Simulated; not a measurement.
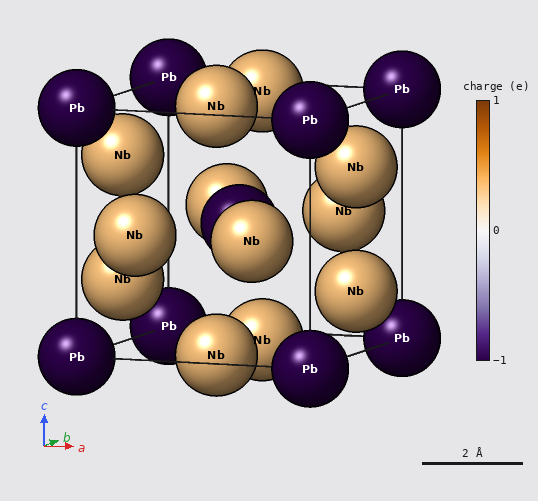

Structure drawing (spheres-only), viewed slightly off an axis. The wireframe shows the simulation cell. The atoms of this Nb$_{3}$Pb cell are coloured by their Bader charge.

Setup: DFT, PAW plane waves, r2SCAN; an energy cutoff of 500 eV, Brillouin-zone sampling on a 7×7×7 mesh, Fermi-Dirac smearing of 0.1 eV, no spin polarisation. The pressure of the cell is 38 GPa.

**Which atoms are positive and which negative?**

Most positive: Nb; most negative: Pb. Charges: about Nb +0.3 e; Pb -1.0 e.

The geometry is that of a generated cell, made by putting these elements into a known structure type (the compound may or may not exist in this form), without relaxation. An electronic-structure calculation with the program was run on it.

At this level of theory the cell isn't at rest (compressed, at 38 GPa), so its distances can differ from those at equilibrium, the more so the softer the solid.

Cost: the run behind this (8 atoms in its input) took 1.9 min (wall time) on one thread of AMD EPYC 7R43 (Zen 3), with a peak memory of 0.89 GiB. The host was shared, so the time is rough. The program was a development build.
